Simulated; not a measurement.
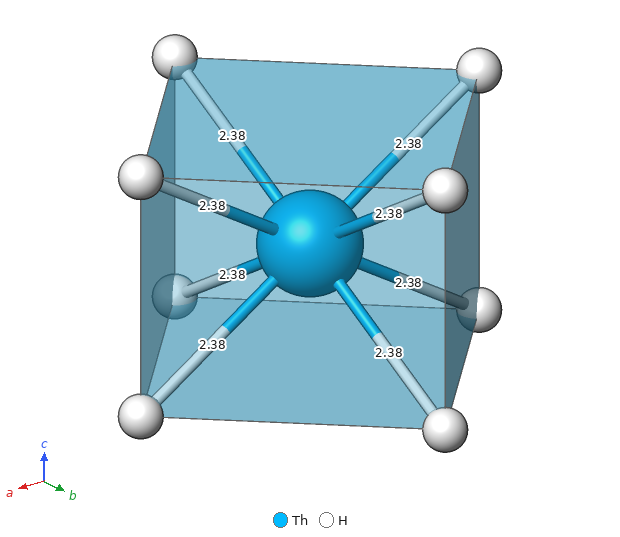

Coordination of Th in ThH2 (I4/mmm); bond lengths in Å. Shape measures S are computed against regular polyhedra or, for capped shapes, the nearer of the equal-edge and equal-bond forms. Source: the geometry relaxed at fixed volume with the program, DFT PBE, scalar-relativistic, plane waves, PAW.

> Name the coordination polyhedron and say how regular it is.

ThH8: a slightly distorted cube (coordination number 8, S = 0.55; next best hexagonal bipyramid, S = 8.9).

> Does the central atom sit at the centroid of its ligands?

Yes, to within 0.01 Å; the site symmetry is 4/mmm.

Cost: the PBE fixed-volume relaxation behind this (3 atoms in its input) took 1.1 s (wall time) on 8 threads of Arm Neoverse V2. The host was shared with other jobs. The program was a development build.
